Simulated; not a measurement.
Scan of the k-point mesh.
System: Nb (Im-3m, 1 atom in the cell).
Method: DFT, LDA (PW92), plane waves (420 eV) with PAW, scalar-relativistic; Fermi–Dirac smearing of 0.1 eV.
ΔE is the free energy less its value at the densest setting, 20×20×20.
Dashed lines or grey bands mark the tolerance: 1 meV/atom and 0.1 GPa.
On logarithmic panels, open markers lie below the reference value and filled ones above.
Values: 2×2×2, 4×4×4, 5×5×5, 7×7×7, 8×8×8, 11×11×11, 14×14×14 and 20×20×20.

Question: How do the results converge (to 1 meV/atom and 0.1 GPa)?

Answer: The free energy at the last setting but one, 14×14×14, is still more than 1 meV/atom from the densest setting's value, so the scan doesn't show it converged. It is off by 1200 meV/atom at 2×2×2, 11 meV/atom at 7×7×7 and 3.9 meV/atom at 14×14×14. The pressure at the last setting but one, 14×14×14, is still more than 0.1 GPa from the densest setting's value, so the scan doesn't show it converged. The closer agreement at 7×7×7 is by chance. It is off by 24 GPa at 2×2×2, 0.08 GPa at 7×7×7 and 0.15 GPa at 14×14×14.

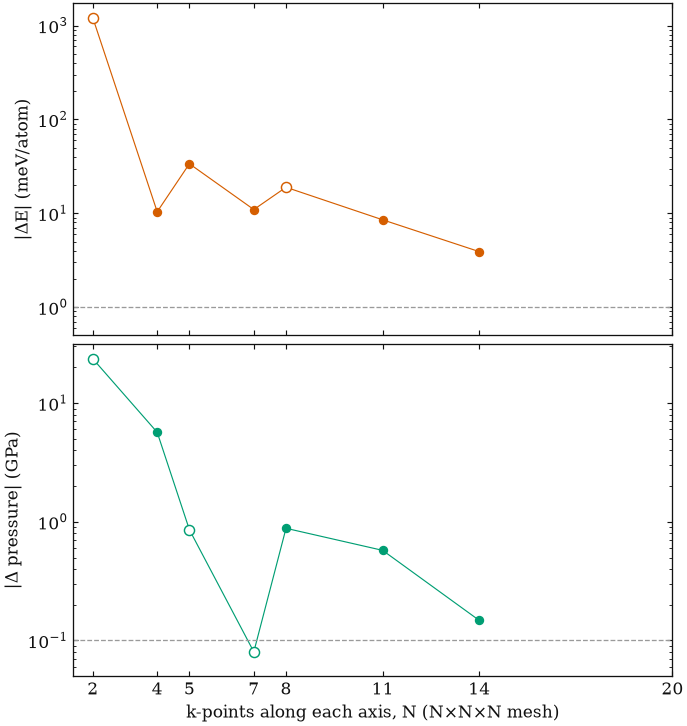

Run times: 8 timed runs behind this took 0.22 to 1.1 s of wall time each (median 0.3 s), on 2 threads of Arm Neoverse V2. Launch command: `dft run input.yaml --threads 2 --pin off --max-ram 5120MiB --backend cpu --events-out ev --progress --plain --runs-dir out`. The hosts were shared, and the program was a development build.
